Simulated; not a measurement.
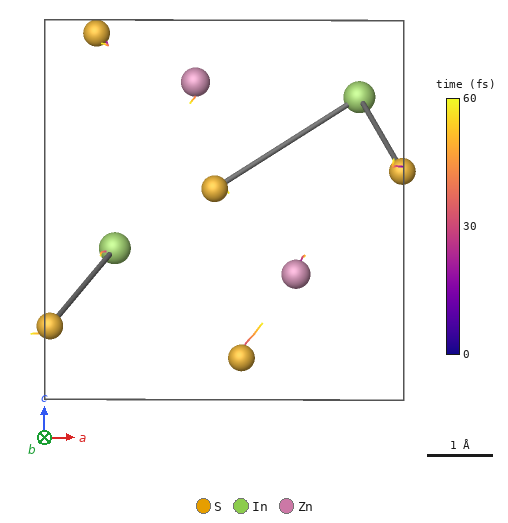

Molecular dynamics of an amorphous cell of composition Zn$_{2}$In$_{2}$S$_{5}$ (9 atoms in the cell), 60 fs long. Lines trace each atom's path, coloured by time; spheres stand at the starting positions. Seen along the b axis in the simulation cell.

These are results of an electronic-structure code, DFT, PAW plane waves, PBE, not measurements. Run with plane-wave cutoff 420 eV; k-point mesh 3 × 3 × 3; cold smearing 0.15 eV; Langevin thermostat (NVT); set temperature 2000 K; time step 2 fs.

Input
```yaml
crystal:
  lattice:
    - [5.706976, -0.601808, 0.523633]
    - [-0.975131, 6.150694, -0.619398]
    - [-0.441978, 0.168658, 5.863349]
  atoms:
    - { symbol: S, position: [0.473375, 0.415318, 0.555961] }
    - { symbol: S, position: [0.996074, 0.325771, 0.602816] }
    - { symbol: S, position: [0.547936, 0.448544, 0.110406] }
    - { symbol: S, position: [0.144531, 0.163021, 0.964995] }
    - { symbol: S, position: [0.014337, 0.493452, 0.193093] }
    - { symbol: In, position: [0.876347, 0.721736, 0.798031] }
    - { symbol: In, position: [0.195352, 0.967672, 0.398489] }
    - { symbol: Zn, position: [0.699598, 0.981952, 0.331179] }
    - { symbol: Zn, position: [0.41994, 0.870316, 0.836761] }
kpoints:
  mp_grid: { grid: [3, 3, 3] }
magnetization:
  spin_polarized: false
scf:
  occupations: { method: cold, width: 0.15 }
hamiltonian:
  pseudopotentials: { kind: paw }
  xc: pbe
basis:
  ecutwfc: 420
md:
  timestep: 2.0
  n_steps: 30
  ensemble: nvt_langevin
  temperature: 2000.0
  initial_velocities: maxwell_boltzmann
  seed: 293402
```

Launched with:
```bash
dft run input.yaml --threads 2 --pin off --max-ram 2560MiB --backend cpu --events-out ev --progress --plain --runs-dir out
```

Q: How do the atoms move?

A: In the second half of the run the atoms are, in the root-mean-square, this far from where they began (common drift taken out): S 0.49 Å, Zn 0.30 Å, In 0.25 Å. The run lasts only 60 fs, too short to tell vibration from diffusion.

Limits of the set-up: the periodic images lie only 5.8 Å apart, so the values are limited by the cell's size.

The run took of the order of 2.3 core-minutes on a shared host.
